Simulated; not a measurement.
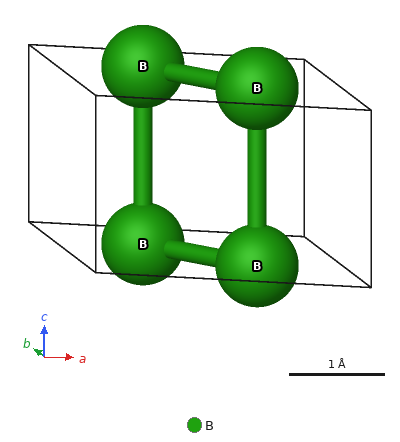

The starting structure (ball-and-stick view of the cell of the calculation, seen slightly off an axis). An atom can appear more than once, as a periodic image.

Geometry relaxation, with input and output: B

System: B (2 atoms in the cell).
Method: DFT PBE, scalar-relativistic, plane waves, PAW, no spin polarisation.

The structure was made by a generator, so it may or may not be a known phase.

## Input file
```yaml
crystal:
  lattice:
    - [3.024634546, 0.0, 0.0]
    - [-1.512317273, 2.619410354, 0.0]
    - [0.0, 0.0, 1.8973343804]
  atoms:
    - { symbol: B, position: [0.3333333333, 0.6666666667, 0.0] }
    - { symbol: B, position: [0.6666666667, 0.3333333333, 0.0] }
basis:
  ecutwfc: 420
kpoints:
  mp_grid: { grid: [24, 24, 28] }
hamiltonian:
  xc: pbe
scf:
  occupations: { method: gaussian, width: 0.1 }
output:
  forces: true
  stress: true
  eigenvalues: true
  write_density: true
  write_potential: true
  elf: true
  volumetric_format: npy
relax:
  adjacent_minimum: "off"
  f_tol: 0.01
  max_steps: 80
  cell: { stress_tol: 0.05 }
```

Run as:
```bash
dft run input.yaml --threads 1 --pin off --max-ram 2560MiB --backend cpu --events-out ev --progress --plain --runs-dir out
```

## Output
```
Engine: dft, x86_64-unknown-linux-gnu
Pseudopotentials: kind: paw
Pseudopotential: B, paw, valence charge 3, recommended cutoff 420 eV (normal), B.paw
Functional definition: PBE
  parameter kappa = 0.804
  parameter beta = 0.06672455060314922
  exchange = pbe_x(kappa = kappa, mu = beta*pi^2/3)
  correlation = pbe_c(beta = beta)
Crystal: 2 atoms, lattice volume = 15.032 Å³
Basis set: ecut = 420 eV, 283 PW (Γ), exchange–correlation on 48×48×30 points (8 copies of the dense FFT grid, shifted against one another)
Bands: 7, of which v1, the nominal top of the filled ones, is band 3 counted from 1 (2 counted from 0)
Symmetry: 24 space group operations
Space group: P6/mmm (ITA 191), of the structure as read, at distance tolerance 2.5e-5 Å
k-points: 915 of 16128
Non-local potential: B, projectors of the file, l = 0: 2, l = 1: 2, l = 2: 1
PAW form: soft (Blöchl's): semilocal exchange-correlation on the pseudo side does not see the compensation charge
PAW one-centre angular grid: B, 110 points (default); XC on 64 Gauss nodes
Initial density: superposition of atomic densities (neutral atoms: chi_scale 0, normalization atom), corrected by the library's trained network
Initial wavefunctions: pseudopotential atomic-orbital guess
Functional: x = pbe(κ = 0.804, μ = 0.2195149727645171), c = pbe(β = 0.06672455060314922)
SCF iter   1: F=—  HF=-310.333640 eV  |F-HF|=—  |Δ(HF+E_count)|=         —  Δρ=2.77e-3  dr2=4.80e-4  ethr=1.77e-3  ⟨swp⟩=4.5  Hψ=43837  notcnv=0
preconditioner: auto → none  [metal: Δε(μ)=0.004 eV  Ē_g=14.326 eV  σ=0.100 eV  W_gap=0.02  n_scr=0 (ndim 8)  ℏωp=23.5 eV  f_vac=0.000  D(μ)=0.43/eV (n_scr^D=0)]
SCF iter   2: F=—  HF=-310.333765 eV  |F-HF|=—  |Δ(HF+E_count)|=   1.25e-4  Δρ=1.36e-3  dr2=9.35e-5  ethr=8.00e-6  ⟨swp⟩=2.0  Hψ=15637  notcnv=0
SCF iter   3: F=—  HF=-310.333893 eV  |F-HF|=—  |Δ(HF+E_count)|=   1.28e-4  Δρ=1.21e-4  dr2=7.41e-7  ethr=1.56e-6  ⟨swp⟩=2.6  Hψ=8940  notcnv=0
iter 4 did not close the SCF: its close was put off for the readings that it lacked (scf_convergence_deferred on its scf_iter line)
SCF iter   4: F=-310.333894 eV  HF=-310.333894 eV  |F-HF|=2.30e-8  |Δ(HF+E_count)|=   1.50e-6  Δρ=9.49e-6  dr2=4.62e-9  ethr=1.24e-8  ⟨swp⟩=2.3  Hψ=8959  notcnv=0
iter 5 did not close the SCF: its close was put off for the readings that it lacked (scf_convergence_deferred on its scf_iter line)
SCF iter   5: F=-310.333894 eV  HF=-310.333894 eV  |F-HF|=2.74e-10  |Δ(HF+E_count)|=   2.55e-8  Δρ=8.24e-7  dr2=4.94e-11  ethr=7.71e-11  ⟨swp⟩=2.1  Hψ=9092  notcnv=0
SCF iter   6: F=-310.333894 eV  HF=-310.333894 eV  |F-HF|=6.25e-13  |Δ(HF+E_count)|=  3.07e-10  Δρ=6.03e-8  dr2=4.26e-13  ethr=1.00e-12  ⟨swp⟩=3.6  Hψ=24926  notcnv=0
SCF 1 converged in 6 iterations: F = -310.333894 eV  dr2 = 4.26e-13
  greatest PAW one-centre occupation: 0.549 electrons in one spin orbital (limit 2), on the B atom at site 1 (counted from 0), in its partial waves of l = 0
relax step   1: F+E_penalty+E_count = -310.33389450 eV  Δ(F+E_penalty+E_count) = +0.000e0 eV  max|allowed force component| = 7.401e-17 eV/Å  Δτ_max = 0.0000 Å  P = +0.701 GPa  Ω = 15.032 Å³  (6 SCF iters, accepted)
Crystal: 2 atoms, lattice volume = 15.062 Å³
Initial density: handed on by an earlier stage of this run
Initial wavefunctions: those handed on with the density
iter 1 solved again at ethr=1.04e-5 eV; its pass at ethr=3.10e-3 eV (dr2=6.25e-4 eV) is discarded
SCF iter   1: F=—  HF=-310.338783 eV  |F-HF|=—  |Δ(HF+E_count)|=         —  Δρ=2.60e-3  dr2=6.87e-4  ethr=1.04e-5  ⟨swp⟩=1.9  Hψ=56030  notcnv=0
preconditioner: auto → none  [metal: Δε(μ)=0.001 eV  Ē_g=14.299 eV  σ=0.100 eV  W_gap=0.01  n_scr=0 (ndim 8)  ℏωp=23.4 eV  f_vac=0.000  D(μ)=0.43/eV (n_scr^D=0)]
SCF iter   2: F=—  HF=-310.338588 eV  |F-HF|=—  |Δ(HF+E_count)|=   1.95e-4  Δρ=1.03e-3  dr2=1.00e-4  ethr=1.04e-5  ⟨swp⟩=1.0  Hψ=6405  notcnv=0
SCF iter   3: F=—  HF=-310.338560 eV  |F-HF|=—  |Δ(HF+E_count)|=   2.79e-5  Δρ=4.29e-5  dr2=8.00e-8  ethr=3.33e-9  ⟨swp⟩=8.6  Hψ=47239  notcnv=0
SCF iter   4: F=-310.338560 eV  HF=-310.338560 eV  |F-HF|=2.21e-9  |Δ(HF+E_count)|=   6.00e-8  Δρ=7.29e-6  dr2=3.43e-9  ethr=1.33e-9  ⟨swp⟩=5.0  Hψ=28830  notcnv=0
SCF 2 converged in 4 iterations: F = -310.338560 eV  dr2 = 3.43e-9
  greatest PAW one-centre occupation: 0.550 electrons in one spin orbital (limit 2), on the B atom at site 1 (counted from 0), in its partial waves of l = 0
relax step   2: F+E_penalty+E_count = -310.33856009 eV  Δ(F+E_penalty+E_count) = -4.666e-3 eV  max|allowed force component| = 4.441e-16 eV/Å  Δτ_max = 0.0000 Å  P = +0.802 GPa  Ω = 15.062 Å³  energy of the carried Pulay correction = +1.633e-5 eV  (4 SCF iters, dr2 threshold 2.00e-7 eV, accepted)
Crystal: 2 atoms, lattice volume = 15.184 Å³
iter 1 solved again at ethr=1.86e-5 eV; its pass at ethr=3.10e-3 eV (dr2=1.12e-3 eV) is discarded
SCF iter   1: F=—  HF=-310.341473 eV  |F-HF|=—  |Δ(HF+E_count)|=         —  Δρ=3.27e-3  dr2=1.21e-3  ethr=1.86e-5  ⟨swp⟩=1.5  Hψ=55629  notcnv=0
preconditioner: auto → none  [metal: Δε(μ)=0.010 eV  Ē_g=14.214 eV  σ=0.100 eV  W_gap=0.06  n_scr=0 (ndim 8)  ℏωp=23.3 eV  f_vac=0.000  D(μ)=0.49/eV (n_scr^D=0)]
SCF iter   2: F=—  HF=-310.341121 eV  |F-HF|=—  |Δ(HF+E_count)|=   3.52e-4  Δρ=1.28e-3  dr2=1.71e-4  ethr=1.86e-5  ⟨swp⟩=1.0  Hψ=6405  notcnv=0
SCF iter   3: F=—  HF=-310.341070 eV  |F-HF|=—  |Δ(HF+E_count)|=   5.05e-5  Δρ=6.09e-5  dr2=1.90e-7  ethr=3.33e-9  ⟨swp⟩=8.6  Hψ=48560  notcnv=0
SCF iter   4: F=-310.341070 eV  HF=-310.341070 eV  |F-HF|=3.64e-9  |Δ(HF+E_count)|=   1.66e-7  Δρ=9.94e-6  dr2=6.89e-9  ethr=3.17e-9  ⟨swp⟩=5.1  Hψ=29420  notcnv=0
SCF 3 converged in 4 iterations: F = -310.341070 eV  dr2 = 6.89e-9
  greatest PAW one-centre occupation: 0.551 electrons in one spin orbital (limit 2), on the B atom at site 1 (counted from 0), in its partial waves of l = 0
relax step   3: F+E_penalty+E_count = -310.34107028 eV  Δ(F+E_penalty+E_count) = -2.510e-3 eV  max|allowed force component| = 4.441e-16 eV/Å  Δτ_max = 0.0000 Å  P = -0.011 GPa  Ω = 15.184 Å³  energy of the carried Pulay correction = -1.012e-4 eV  (4 SCF iters, dr2 threshold 2.00e-7 eV, accepted)
Crystal: 2 atoms, lattice volume = 15.189 Å³
Basis set: ecut = 420 eV, 271 PW (Γ), exchange–correlation on 48×48×30 points (8 copies of the dense FFT grid, shifted against one another)
iter 1 solved again at ethr=4.13e-7 eV; its pass at ethr=3.10e-3 eV (dr2=2.48e-5 eV) is discarded
SCF iter   1: F=—  HF=-310.341134 eV  |F-HF|=—  |Δ(HF+E_count)|=         —  Δρ=5.15e-4  dr2=2.74e-5  ethr=4.13e-7  ⟨swp⟩=2.0  Hψ=53792  notcnv=0
preconditioner: auto → none  [metal: Δε(μ)=0.006 eV  Ē_g=14.209 eV  σ=0.100 eV  W_gap=0.03  n_scr=0 (ndim 8)  ℏωp=23.3 eV  f_vac=0.000  D(μ)=0.49/eV (n_scr^D=6)]
SCF iter   2: F=—  HF=-310.341131 eV  |F-HF|=—  |Δ(HF+E_count)|=   3.06e-6  Δρ=2.01e-4  dr2=3.89e-6  ethr=4.13e-7  ⟨swp⟩=1.0  Hψ=6405  notcnv=0
SCF iter   3: F=-310.341130 eV  HF=-310.341130 eV  |F-HF|=2.80e-9  |Δ(HF+E_count)|=   1.21e-6  Δρ=8.95e-6  dr2=3.40e-9  ethr=3.33e-9  ⟨swp⟩=6.1  Hψ=29681  notcnv=0
SCF 4 converged in 3 iterations: F = -310.341130 eV  dr2 = 3.40e-9
relax step   4: F+E_penalty+E_count = -310.34112965 eV  Δ(F+E_penalty+E_count) = -5.937e-5 eV  max|allowed force component| = 2.776e-17 eV/Å  Δτ_max = 0.0000 Å  P = +0.059 GPa  Ω = 15.189 Å³  energy of the carried Pulay correction = -9.600e-5 eV  (3 SCF iters, dr2 threshold 2.00e-7 eV, accepted)
Crystal: 2 atoms, lattice volume = 15.198 Å³
iter 1 solved again at ethr=3.14e-8 eV; its pass at ethr=3.10e-3 eV (dr2=1.88e-6 eV) is discarded
SCF iter   1: F=—  HF=-310.341117 eV  |F-HF|=—  |Δ(HF+E_count)|=         —  Δρ=1.27e-4  dr2=2.03e-6  ethr=3.14e-8  ⟨swp⟩=1.8  Hψ=53412  notcnv=0
preconditioner: auto → none  [metal: Δε(μ)=0.008 eV  Ē_g=14.203 eV  σ=0.100 eV  W_gap=0.04  n_scr=0 (ndim 8)  ℏωp=23.3 eV  f_vac=0.000  D(μ)=0.50/eV (n_scr^D=6)]
SCF iter   2: F=—  HF=-310.341121 eV  |F-HF|=—  |Δ(HF+E_count)|=   4.08e-6  Δρ=4.96e-5  dr2=2.84e-7  ethr=3.14e-8  ⟨swp⟩=1.0  Hψ=6405  notcnv=0
SCF iter   3: F=-310.341121 eV  HF=-310.341121 eV  |F-HF|=4.94e-10  |Δ(HF+E_count)|=   8.65e-8  Δρ=3.49e-6  dr2=8.46e-10  ethr=7.38e-10  ⟨swp⟩=7.0  Hψ=25142  notcnv=0
SCF 5 converged in 3 iterations: F = -310.341121 eV  dr2 = 8.46e-10
relax step   5: F+E_penalty+E_count = -310.34112101 eV  Δ(F+E_penalty+E_count) = +8.637e-6 eV  max|allowed force component| = 1.665e-16 eV/Å  Δτ_max = 0.0000 Å  P = -0.020 GPa  Ω = 15.198 Å³  energy of the carried Pulay correction = -1.074e-4 eV  (3 SCF iters, dr2 threshold 4.43e-8 eV, accepted)
Initial wavefunctions: pseudopotential atomic-orbital guess (no wavefunctions were taken with the density)
iter 1 solved again at ethr=1.82e-8 eV; its pass at ethr=3.10e-3 eV (dr2=1.09e-6 eV) is discarded
SCF iter   1: F=—  HF=-310.341265 eV  |F-HF|=—  |Δ(HF+E_count)|=         —  Δρ=4.50e-5  dr2=2.77e-8  ethr=1.82e-8  ⟨swp⟩=3.1  Hψ=64563  notcnv=0
preconditioner: auto → none  [metal: Δε(μ)=0.008 eV  Ē_g=14.203 eV  σ=0.100 eV  W_gap=0.05  n_scr=0 (ndim 8)  ℏωp=23.3 eV  f_vac=0.000  D(μ)=0.50/eV (n_scr^D=6)]
SCF iter   2: F=—  HF=-310.341270 eV  |F-HF|=—  |Δ(HF+E_count)|=   4.83e-6  Δρ=2.29e-5  dr2=7.23e-9  ethr=4.61e-10  ⟨swp⟩=2.0  Hψ=9102  notcnv=0
SCF iter   3: F=-310.341270 eV  HF=-310.341270 eV  |F-HF|=5.29e-12  |Δ(HF+E_count)|=   6.70e-8  Δρ=2.36e-7  dr2=1.52e-12  ethr=1.00e-12  ⟨swp⟩=4.2  Hψ=26821  notcnv=0
SCF 6 converged in 3 iterations: F = -310.341270 eV  dr2 = 1.52e-12
relax step   6: F+E_penalty+E_count = -310.34126996 eV  Δ(F+E_penalty+E_count) = -1.490e-4 eV  max|allowed force component| = 7.401e-17 eV/Å  Δτ_max = 0.0000 Å  P = -0.008 GPa  Ω = 15.198 Å³  stress off target by 2.32e-2 GPa  SCF on the basis re-selected at this cell (its energy is not comparable with the rows above)  (3 SCF iters)
```

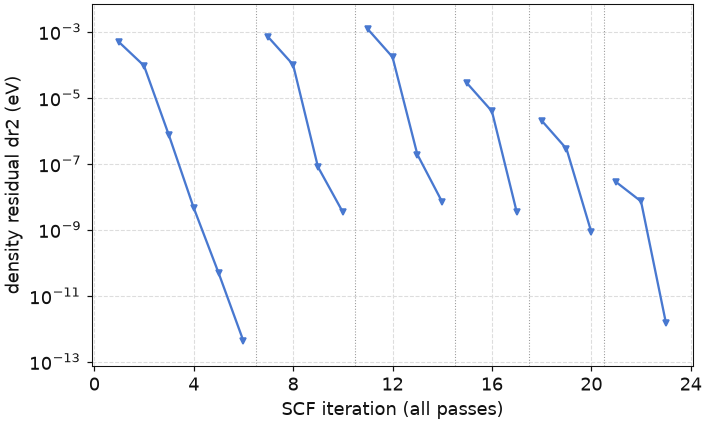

Convergence of the self-consistent field: density residual dr2 against the SCF iteration. The dotted lines part the SCF passes of the relaxation: geometry steps, rejected trials and re-solves on a re-selected basis. The 6 passes take 3 to 6 iterations each, 23 in all.

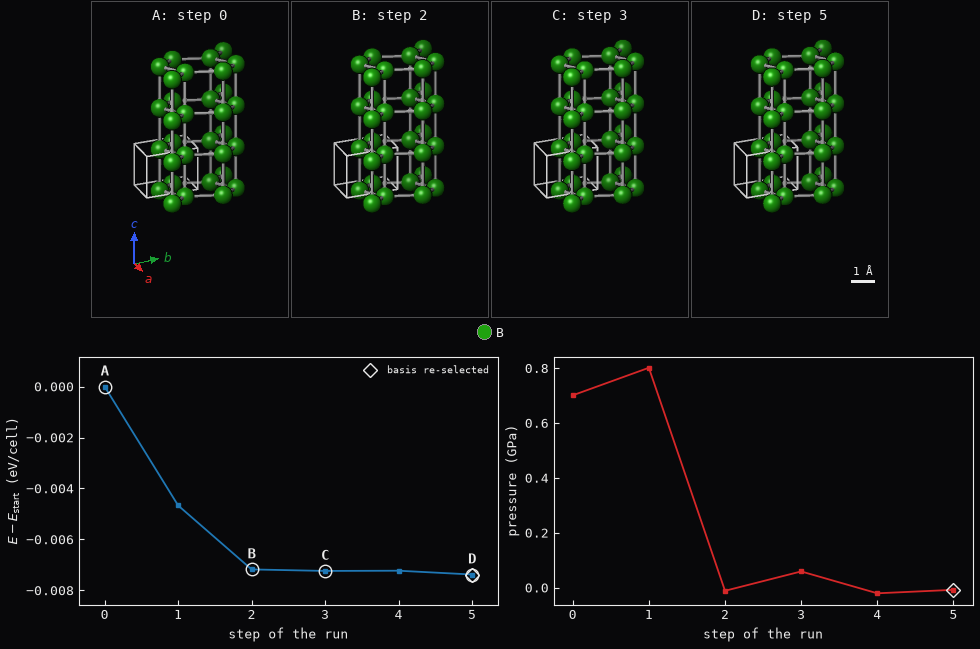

Frames of the relaxation (ball-and-stick view of the cell of the calculation, repeated 2 × 2 × 3, seen slightly off an axis) above the curves, on which the letters mark them (the first geometry is step 0 here and step 1 in the log).

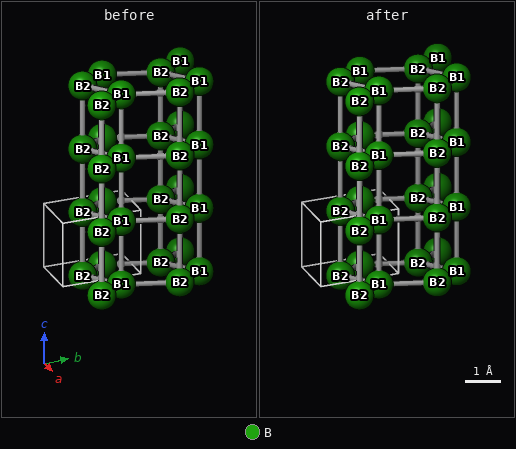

Before (left) and after (right) the relaxation, at one scale (ball-and-stick view of the cell of the calculation, repeated 2 × 2 × 3, seen slightly off an axis). Over 4 geometry steps the energy falls by 7.2 meV per cell of the calculation. All forces vanish by symmetry, so only the cell relaxes. The pressure goes from 0.70 to −0.01 GPa. No atom moves by more than 0.005 Å relative to the cell. Cell: a = b 3.025 → 3.011 Å (−0.4 %), c 1.897 → 1.935 Å (+2.0 %). Volume +1.1 %. Among the contacts that change: B1–B1 1.897 → 1.935 Å, B1–B2 1.746 → 1.739 Å. The space group stays P6/mmm (No. 191). A last SCF at the same geometry on a re-selected plane-wave basis shifts the energy by −0.1 meV per cell of the calculation. (Atoms are counted from 1 in the order of the input.)

```
basis re-selected at this cell: Δ(F+E_penalty+E_count) = -1.490e-4 eV, ΔP = +0.013 GPa vs the last step (what re-selecting the basis moved, of the pressure what is left beyond the Pulay correction that the steps carried, after the strain that the cell walked since its last selection, with what the two solves' SCF thresholds leave and, on support functions, any second-order correction that the steps lacked; it is no measure of the basis error at this ecutwfc). This SCF's stress stands 2.32e-2 GPa from its target on what of the cell is left free (relax.cell.stress_tol is 5.00e-2 GPa) and its largest allowed force component is 7.40e-17 eV/Å (relax.f_tol is 1.00e-2 eV/Å): within both
SCF converged after 3 iterations
Free energy (F): -310.341270 eV
Harris-Foulkes:  -310.341270 eV  (|F-HF|=5.29e-12)
Internal energy: -310.338787 eV  (E = F + TS)
E sigma→0 (E₀):  -310.340028 eV
Entropy (-TS):   -0.002483 eV (-1.241 meV/atom)
Fermi energy:    8.509378 eV
--- Per-component energies (eV) ---
  E_band       = 16.113529
  E_kinetic    = 93.979158
  E_local      = -38.560729  (includes V_loc(G=0)·N_el)
  E_nonlocal   = 24.670675
  E_hartree    = 8.163875
  E_xc         = -63.288050
  E_vxc        = -74.999520  (∫ρ·V_xc dr)
  E_paw        = -157.148487  (= ΣΔE_a)
  E_vpaw       = -5.303798  (= ΣTr[D̂ρ^β])
  E_aug_tail   = -0.000005  (compensation charges beyond the density's cutoff)
  E_ewald      = -178.155222
  E_smearing   = -0.002483  (= −TS)
  E_closure    = -0.000000  (closes the sum)
  Σ components = -310.341270   (vs F -310.341270, Δ=0.00e0)
--- Forces (eV/Å), atoms counted from 1 ---
  atom   1  B     -0.00000000     0.00000000     0.00000000
  atom   2  B      0.00000000     0.00000000     0.00000000
  max |Σ_I F_I| component: 0.00e0 eV/Å
--- Stress (GPa, compression-positive) ---
       -0.023210      -0.000000       0.000000
       -0.000000      -0.023210       0.000000
        0.000000       0.000000       0.023241
  P = ⅓ Tr σ = -0.0077 GPa (-0.077 kbar)
--- Band table (eV; the first three rows and the last of 915) ---
  k-point 0: bands = ["-6.1394", "6.9288", "6.9288", "14.1489", "14.1489", "14.2664", "20.9688"]
  k-point 1: bands = ["-6.0988", "6.9691", "6.9691", "14.1927", "14.1927", "14.2527", "20.4449"]
  k-point 2: bands = ["-5.9772", "7.0893", "7.0893", "14.2122", "14.3236", "14.3236", "19.3238"]
  k-point 914: bands = ["5.5716", "5.5716", "6.8651", "6.8651", "7.1304", "16.5789", "25.8616"]
--- Relaxed structure (5 steps of the walk, 5 accepted, 1 SCFs on fresh bases) ---
  F+E_penalty+E_count = -310.34126996 eV   max|allowed force component| = 7.401e-17 eV/Å   (the final SCF, on the basis selected at the relaxed cell)
  cell:  # Å, volume = 15.1981 Å³
    - [3.011266928634531, 0.0, 0.0]
    - [-1.5056334643172655, 2.607833657773434, 0.0]
    - [0.0, 0.0, 1.935353849748202]
  atoms:
    - { symbol: B, position: [0.33333333333333337, 0.6666666666666667, 0.0] }
    - { symbol: B, position: [0.6666666666666667, 0.33333333333333337, 0.0] }
```

## Trajectory as extended XYZ (Å, eV, eV/Å), 6 frames, from step=1 to step=6
```
2
Lattice="3.0246 0.0000 0.0000 -1.5123 2.6194 0.0000 0.0000 0.0000 1.8973" Properties=species:S:1:pos:R:3:forces:R:3 step=1 energy=-310.33389 pressure_GPa=0.70
B     0.0000    1.7463    0.0000    0.0000   0.0000   0.0000
B     1.5123    0.8731    0.0000    0.0000   0.0000   0.0000
2
Lattice="3.0172 0.0000 0.0000 -1.5086 2.6130 0.0000 0.0000 0.0000 1.9105" Properties=species:S:1:pos:R:3:forces:R:3 step=2 energy=-310.33856 pressure_GPa=0.80
B     0.0000    1.7420    0.0000    0.0000   0.0000   0.0000
B     1.5086    0.8710    0.0000    0.0000   0.0000   0.0000
2
Lattice="3.0127 0.0000 0.0000 -1.5064 2.6091 0.0000 0.0000 0.0000 1.9317" Properties=species:S:1:pos:R:3:forces:R:3 step=3 energy=-310.34107 pressure_GPa=-0.01
B     0.0000    1.7394    0.0000    0.0000   0.0000   0.0000
B     1.5064    0.8697    0.0000    0.0000   0.0000   0.0000
2
Lattice="3.0112 0.0000 0.0000 -1.5056 2.6077 0.0000 0.0000 0.0000 1.9344" Properties=species:S:1:pos:R:3:forces:R:3 step=4 energy=-310.34113 pressure_GPa=0.06
B     0.0000    1.7385    0.0000    0.0000   0.0000   0.0000
B     1.5056    0.8692    0.0000    0.0000   0.0000   0.0000
2
Lattice="3.0113 0.0000 0.0000 -1.5056 2.6078 0.0000 0.0000 0.0000 1.9354" Properties=species:S:1:pos:R:3:forces:R:3 step=5 energy=-310.34112 pressure_GPa=-0.02
B     0.0000    1.7386    0.0000    0.0000   0.0000   0.0000
B     1.5056    0.8693    0.0000    0.0000   0.0000   0.0000
2
Lattice="3.0113 0.0000 0.0000 -1.5056 2.6078 0.0000 0.0000 0.0000 1.9354" Properties=species:S:1:pos:R:3:forces:R:3 step=6 energy=-310.34127 pressure_GPa=-0.01
B     0.0000    1.7386    0.0000    0.0000   0.0000   0.0000
B     1.5056    0.8693    0.0000    0.0000   0.0000   0.0000
```

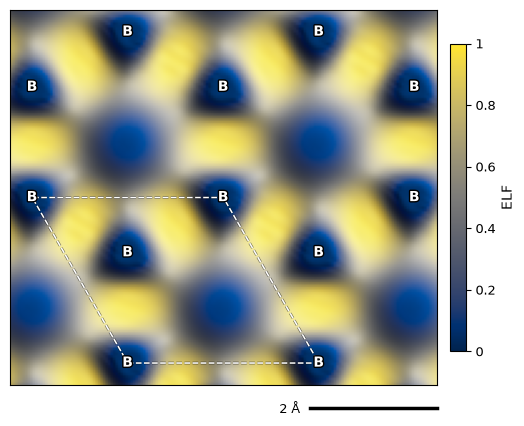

ELF on the (001) plane of the conventional cell. Atoms in the plane: B. B–B (1.74 Å): the ELF peaks at about 0.95 between the atoms, which marks a shared electron pair. In a PAW calculation such maps are meaningful between the atoms, not at the nuclei.

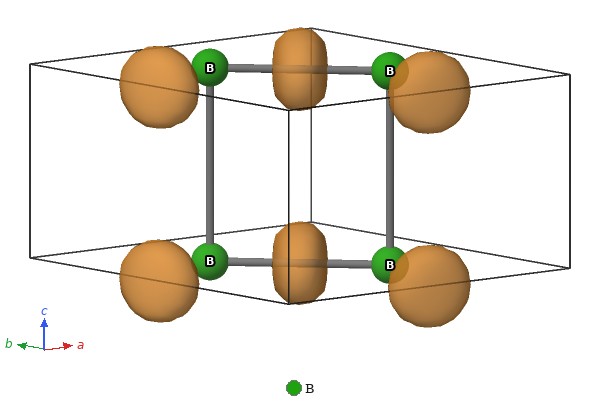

Isosurface of the electron localisation function at 0.85 (orange), seen at an oblique angle. Only the valence region is drawn (cores and ρ < 0.01 e/Å³ removed). Sticks mark near contacts. The outline is the cell set on symmetry axes. Values along some short contacts: B–B (1.94 Å): the ELF is about 0.60 at the midpoint.

## Summary

| quantity | value |
| --- | --- |
| outcome | converged |
| space group (tolerance 0.01 Å) | P6/mmm (191) |
| electrons treated | 6 |
| free energy | −310.3413 eV |
| Fermi energy | 8.509 eV |
| gap on the k-point mesh | none (metallic) |
| pressure | −0.01 GPa |
| final volume | 15.20 Å³ |
| largest force (length of the vector) at the end | under 0.001 eV/Å |
| final cell | a = 3.011 Å, b = 3.011 Å, c = 1.935 Å, α = 90.00°, β = 90.00°, γ = 120.00° |
| hardware | 1 thread of Intel Xeon @ 2.50GHz (Skylake/Cascade Lake), 189 GiB of memory available, shared host |
| wall time | 2.1 min |
| peak memory | 0.46 GiB |
